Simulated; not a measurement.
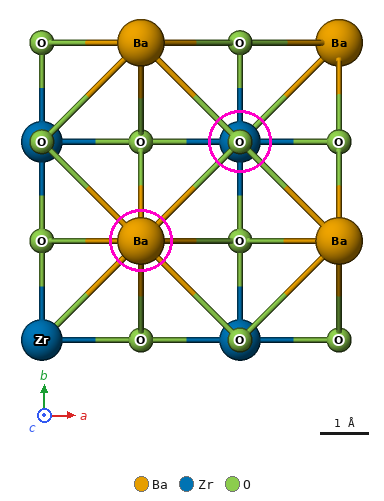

Perfect BaZrO3. Style: ball-and-stick. Shown: the atoms within 4.6 Å of one point, along the c axis.

Level of theory: DFT, PBEsol, PAW, plane waves. (plane-wave cutoff 420 eV; k-point mesh 1 × 1 × 1; mesh shifted by (0.25, 0.25, 0.25); collinear spin) Fermi-Dirac smearing of 0.01 eV. The axes drawn are those of the host's conventional cell.

A zirconium atom is replaced by titanium and a barium atom is taken out (a vacancy), the two sites 3.6 Å apart at the ringed places, in charge state 0. The supercell has 40 sites, and the atoms are relaxed at the host's cell.

### How do the neighbours respond?

In the host the Zr atom has 6 O at 2.09 Å; the Ti atom ends with 6 O at 1.91 to 2.15 Å. Around the empty Ba site the host had 12 O at 2.96 Å; after relaxation the nearest atoms are 12 O at 3.04 to 3.12 Å, 1 Ti at 3.48 Å, 7 Zr at 3.58 to 3.60 Å. Of the host's atoms, an oxygen atom moves furthest from its site, by 0.15 Å. The Ti atom itself moves 0.13 Å from where it was put. The cell's net moment is 2.00 μB.

The relaxed defect, seen from the same direction:

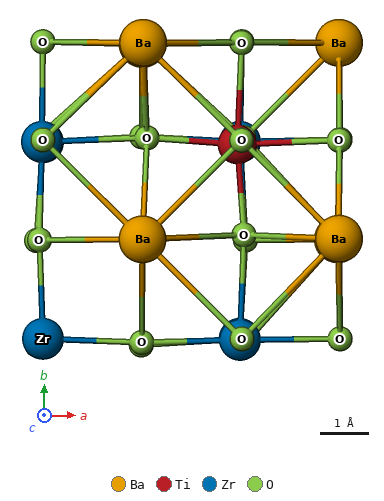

Limits of the set-up: the periodic images lie only 8.4 Å apart, so the values are limited by the cell's size.

The PBEsol relaxation behind this (39 atoms in its input) took 60 s of wall time on 7 threads of Arm Neoverse V2. Command: `dft run in.yaml --threads 7 --pin off --max-ram 13300MiB --runs-dir r --events-out ev --progress --plain`. The machine was shared with other jobs. The program was a development build.
